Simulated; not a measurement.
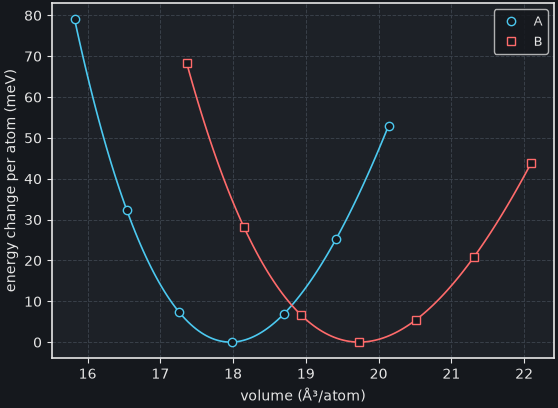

The figure compares two calculations of the energy against volume, each curve from its own zero. The first is for Ge, space group P6/mmm (No. 191).

The cell holds 3 atoms.

Method: plane-wave DFT, scalar-relativistic PAW made under PBE with cores redone for the functional, no dispersion; the given relaxed cell is scaled uniformly, energy at zero smearing counts from the unscaled cell, pressure at the given Fermi-Dirac smearing is positive in compression. Level: revPBE, no spin polarisation.

- wave cutoff: 420 eV
- smearing width: 0.1 eV
- k mesh: 8×8×13

In the second, the level changes from revPBE to LDA, each curve being scaled from that level's own relaxed cell. The second calculation uses k mesh 9×9×13.

### Which of A and B is the second calculation, and what did the change do?

A. The equilibrium volume falls from 19.73 to 17.96 Å³/atom (−9.0 %) and the bulk modulus rises from 60.9 to 79.1 GPa (+30 %). As usual, the local density approximation binds more tightly than this gradient-corrected functional.

V0 and the bulk modulus come from third-order Birch–Murnaghan fits.

Timing: 14 timed runs behind this (inputs of 3 atoms) needed 1.8 to 5.8 s of wall time each (median 3.3 s), on 2 threads of Arm Neoverse V1 or Arm Neoverse V2. The hosts were shared with other jobs. The program was a development build.
